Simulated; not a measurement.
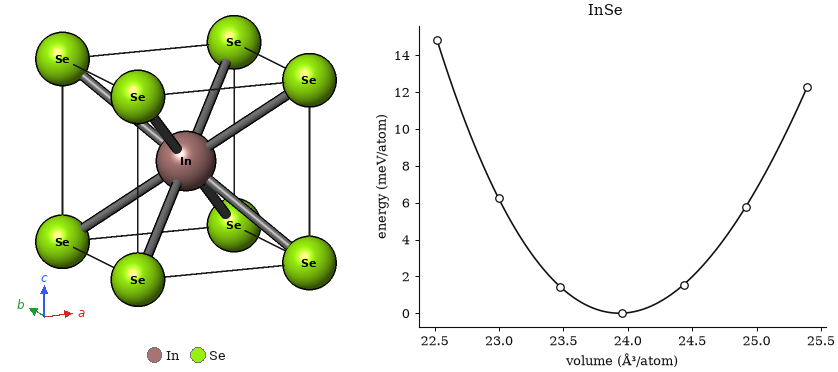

The figure shows the energy against volume for InSe, space group Pm-3m (No. 221) (cell built by us, not taken from a database). The conventional cell is drawn beside the plot.

The given structure:
```xyz
2
Lattice="3.6320 0.0000 0.0000 0.0000 3.6320 0.0000 0.0000 0.0000 3.6320" Properties=species:S:1:pos:R:3 pbc="T T T"
In    1.8160    1.8160    1.8160
Se    0.0000    0.0000    0.0000
```

How it was computed, with an electronic-structure code: plane-wave DFT, no spin polarisation; energies at scaled volumes of the given cell, shape and fractions fixed, counted from the fit's minimum, third-order Birch-Murnaghan fit. Level: PBE.

- k mesh: 7×7×7
- occupations: Fermi–Dirac
- smearing width: 0.05 eV
- potentials: built-in PAW
- wave cutoff: 420 eV
- density cutoff: 1680 eV

From this curve and the settings, what does the calculation give for the pressure at the same points?

The pressure falls from 3.57 GPa at volume 22.52 Å³/atom to −2.54 GPa at 25.39 Å³/atom, and changes sign near 23.94 Å³/atom.

```tsv
volume (Å³/atom)	pressure (GPa)
22.52	3.57
23.00	2.22
23.48	1.02
23.96	-0.04
24.44	-0.98
24.91	-1.81
25.39	-2.54
```

A run of the PBE equation of state behind this (2 atoms in its input) took 7.2 s of wall time on one thread of Intel Xeon at 2.3 GHz. The host was shared with other jobs. The program was a development build.
